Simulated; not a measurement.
## Band-structure calculation of BN

System: BN (R-3m, 2 atoms in the cell).
Method: DFT, PBE, plane waves, PAW, no spin polarisation.

The structure was built on a prototype by a generator. The geometry comes from this level: r2SCAN (a point of a series of strains). It belongs to a series of runs on one base structure; here: shear_111 strain -1.9%. Figures and captions count atoms from 1; the log counts them from 0 in places.

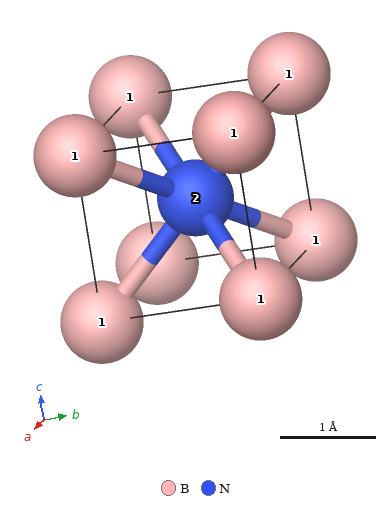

**Figure 1.** The input geometry (ball-and-stick view of the cell of the calculation, seen slightly off an axis; atoms are numbered from 1 in the order of the input). Near neighbours in the crystal (not all of them lie inside the picture): B has 6 N at 1.73 Å; N has 6 B at 1.73 Å.

### Summary

- outcome: converged
- space group (tolerance 0.01 Å): R-3m (166)
- electrons treated: 8
- free energy: −538.7497 eV
- Fermi energy: 15.730 eV
- gap on the k-point mesh: 1.23 eV
- pressure: 11.83 GPa
- largest force (length of the vector): under 0.001 eV/Å
- hardware: 4 threads of an Arm (aarch64) CPU, shared host
- wall time: 0.67 s (CPU time 2.1 s)
- peak memory: 0.27 GiB

The cell is under a pressure of 11.8 GPa at this level, so it is not at its volume of zero pressure.

### Input file
```yaml
crystal:
  lattice:
    - [-0.0219974068, 1.7238285282, 1.7238285282]
    - [1.7238285282, -0.0219974068, 1.7238285282]
    - [1.7238285282, 1.7238285282, -0.0219974068]
  atoms:
    - { symbol: B, position: [0.0, 0.0, 0.0] }
    - { symbol: "N", position: [0.5, 0.5, 0.5] }
kpoints:
  mp_grid: { grid: [12, 12, 12] }
  band_path:
    path:
      - [0.0, 0.0, 0.0]
      - [0.5, 0.0, 0.5]
      - [0.625, 0.25, 0.625]
      - [0.375, 0.375, 0.75]
      - [0.5, 0.5, 0.5]
      - [0.5, 0.25, 0.75]
      - [0.0, 0.1666666667, -0.1666666667]
    npoints: 1
hamiltonian:
  xc: pbe
scf:
  occupations: { method: fermi_dirac, width: 0.02 }
  n_extra_bands: 4
output:
  forces: true
  stress: true
  eigenvalues: true
  write_density: true
  write_potential: true
  elf: true
  volumetric_format: npy
```

Command:
```bash
dft run input.yaml --threads 4 --pin off --max-ram 3686MiB --backend cpu --events-out ev --progress --plain --runs-dir out
```

### Log
```
scf.n_extra_bands = 4 over 4 filled bands (N_el = 8.0): the run solves 8 bands
Engine: dft, aarch64-unknown-linux-gnu
Pseudopotentials: kind: paw
Pseudopotential: B, paw, valence charge 3, recommended cutoff 420 eV (normal), B.paw
Pseudopotential: N, paw, valence charge 5, recommended cutoff 420 eV (normal), N.paw
Functional definition: PBE
  parameter kappa = 0.804
  parameter beta = 0.06672455060314922
  exchange = pbe_x(kappa = kappa, mu = beta*pi^2/3)
  correlation = pbe_c(beta = beta)
Crystal: 2 atoms, lattice volume = 10.441 Å³
Basis set: ecut = 420 eV, 181 PW (Γ), exchange–correlation on 36×36×36 points (8 copies of the dense FFT grid, shifted against one another)
Bands: 8, of which v1, the nominal top of the filled ones, is band 4 counted from 1 (3 counted from 0)
Symmetry: 12 space group operations
Space group: R-3m (ITA 166), of the structure as read, at distance tolerance 2.2e-5 Å
k-points: 189 of 1728
Non-local potential: B, projectors of the file, l = 0: 2, l = 1: 2, l = 2: 1
Non-local potential: N, projectors of the file, l = 0: 2, l = 1: 2, l = 2: 1
PAW form: soft (Blöchl's): semilocal exchange-correlation on the pseudo side does not see the compensation charge
PAW one-centre angular grid: B, 110 points (default); XC on 64 Gauss nodes
PAW one-centre angular grid: N, 110 points (default); XC on 64 Gauss nodes
Initial density: superposition of atomic densities (neutral atoms: chi_scale 0, normalization atom), corrected by the library's trained network
Initial wavefunctions: pseudopotential atomic-orbital guess
Functional: x = pbe(κ = 0.804, μ = 0.2195149727645171), c = pbe(β = 0.06672455060314922)
SCF iter   1: F=—  HF=-538.753278 eV  |F-HF|=—  |Δ(HF+E_count)|=         —  Δρ=1.42e-2  dr2=1.69e-2  ethr=1.77e-3  ⟨swp⟩=4.8  Hψ=9795  notcnv=0
preconditioner: auto → none  [insulator: Δε(μ)=1.362 eV  Ē_g=18.917 eV  σ=0.020 eV  W_gap=1.00  n_scr=0 (ndim 8)  ℏωp=32.5 eV  f_vac=0.000  D(μ)=0.00/eV (n_scr^D=0)  ε∞_Penn≈4.0]
SCF iter   2: F=—  HF=-538.749992 eV  |F-HF|=—  |Δ(HF+E_count)|=   3.29e-3  Δρ=5.27e-3  dr2=2.33e-3  ethr=2.11e-4  ⟨swp⟩=2.0  Hψ=3581  notcnv=0
SCF iter   3: F=—  HF=-538.749686 eV  |F-HF|=—  |Δ(HF+E_count)|=   3.07e-4  Δρ=5.72e-4  dr2=1.38e-5  ethr=2.91e-5  ⟨swp⟩=2.8  Hψ=2767  notcnv=0
SCF iter   4: F=—  HF=-538.749699 eV  |F-HF|=—  |Δ(HF+E_count)|=   1.37e-5  Δρ=5.86e-5  dr2=2.53e-7  ethr=1.73e-7  ⟨swp⟩=2.4  Hψ=2226  notcnv=0
iter 5 did not close the SCF: its close was put off for the readings that it lacked (scf_convergence_deferred on its scf_iter line)
SCF iter   5: F=-538.749699 eV  HF=-538.749699 eV  |F-HF|=1.72e-10  |Δ(HF+E_count)|=   4.55e-8  Δρ=6.25e-6  dr2=2.24e-9  ethr=3.17e-9  ⟨swp⟩=1.5  Hψ=1692  notcnv=0
SCF iter   6: F=-538.749699 eV  HF=-538.749699 eV  |F-HF|=2.50e-12  |Δ(HF+E_count)|=  8.38e-10  Δρ=3.04e-7  dr2=3.38e-12  ethr=2.80e-11  ⟨swp⟩=4.1  Hψ=6666  notcnv=0
SCF 1 converged in 6 iterations: F = -538.749699 eV  dr2 = 3.38e-12
  greatest PAW one-centre occupation: 0.789 electrons in one spin orbital (limit 2), on the N atom at site 1 (counted from 0), in its partial waves of l = 0
```

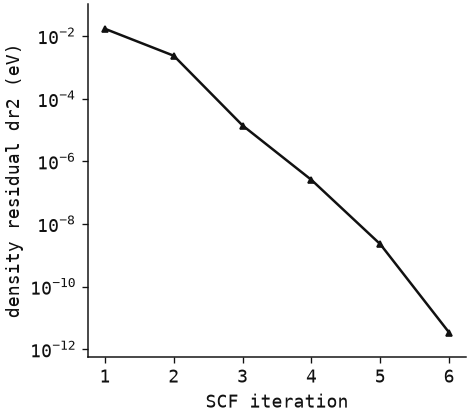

**Figure 2.** Convergence of the self-consistent field: density residual dr2 against the SCF iteration. The residual falls at every step.

```
NSCF: frozen V_eff on 7 k-points
SCF converged after 6 iterations
Free energy (F): -538.749699 eV
Harris-Foulkes:  -538.749699 eV  (|F-HF|=2.50e-12)
Internal energy: -538.749699 eV  (E = F + TS)
E sigma→0 (E₀):  -538.749699 eV
Fermi energy:    15.729951 eV
--- Per-component energies (eV) ---
  E_band       = 48.947156
  E_kinetic    = 184.733144
  E_local      = -124.154372  (includes V_loc(G=0)·N_el)
  E_nonlocal   = 55.998805
  E_hartree    = 35.310127
  E_xc         = -93.376926
  E_vxc        = -116.327557  (∫ρ·V_xc dr)
  E_paw        = -205.923040  (= ΣΔE_a)
  E_vpaw       = -21.923199  (= ΣTr[D̂ρ^β])
  E_aug_tail   = 0.000093  (compensation charges beyond the density's cutoff)
  E_ewald      = -391.337532
  E_smearing   = -0.000000  (= −TS)
  E_closure    = -0.000000  (closes the sum)
  Σ components = -538.749699   (vs F -538.749699, Δ=0.00e0)
--- Forces (eV/Å), atoms counted from 1 ---
  atom   1  B     -0.00000000     0.00000000     0.00000000
  atom   2  N      0.00000000    -0.00000000    -0.00000000
  max |Σ_I F_I| component: 4.93e-30 eV/Å
--- Stress (GPa, compression-positive) ---
       11.830607       8.183393       8.183393
        8.183393      11.830607       8.183393
        8.183393       8.183393      11.830607
  P = ⅓ Tr σ = 11.8306 GPa (118.306 kbar)
--- Band table (eV; the first three rows and the last of 189) ---
  k-point 0: bands = ["-7.8254", "13.9050", "13.9050", "14.3579", "24.5301", "27.1239", "27.2634", "27.2634"]
  k-point 1: bands = ["-7.6289", "13.0883", "13.8957", "14.3000", "24.7571", "26.4825", "26.5801", "27.1178"]
  k-point 2: bands = ["-7.0444", "10.9837", "13.8912", "14.2509", "24.6227", "25.0067", "25.0218", "27.2961"]
  k-point 188: bands = ["-2.3569", "2.3556", "14.1166", "14.1166", "19.9752", "19.9752", "22.0120", "28.8317"]
```

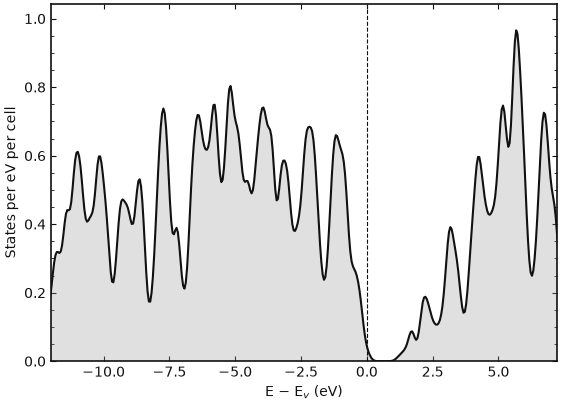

**Figure 3.** Density of states (the curve is built from the levels of the k mesh with Gaussians 0.3 eV wide, which also blur the band edges), with energies from the valence-band top. There is a gap of 1.23 eV on the k-point mesh. Small ripples come from the finite k-point mesh.

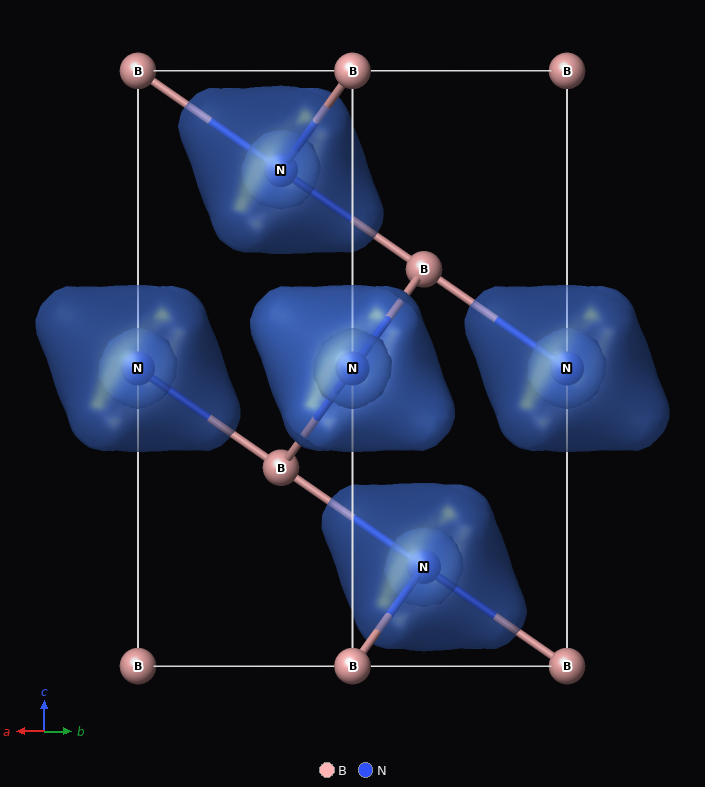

**Figure 4.** Isosurface of the ELF at 0.6 (blue), seen along [110]. Only the valence region is drawn (cores and ρ < 0.01 e/Å³ removed). Sticks mark near contacts. The outline is the cell set on symmetry axes. Values along some short contacts: The plotted fields are those of the smooth pseudo-waves, so they aren't physical inside the PAW spheres.

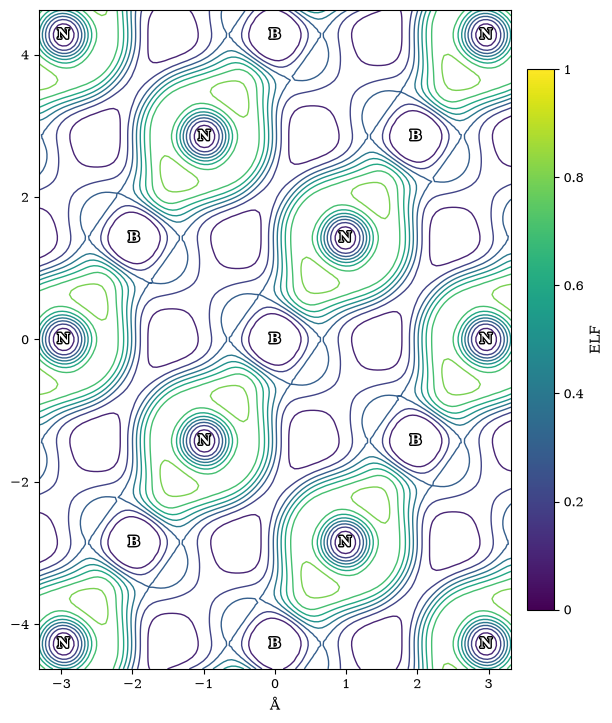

**Figure 5.** Electron localisation function on the (110) plane of the conventional cell. The section cuts through B and N sites.
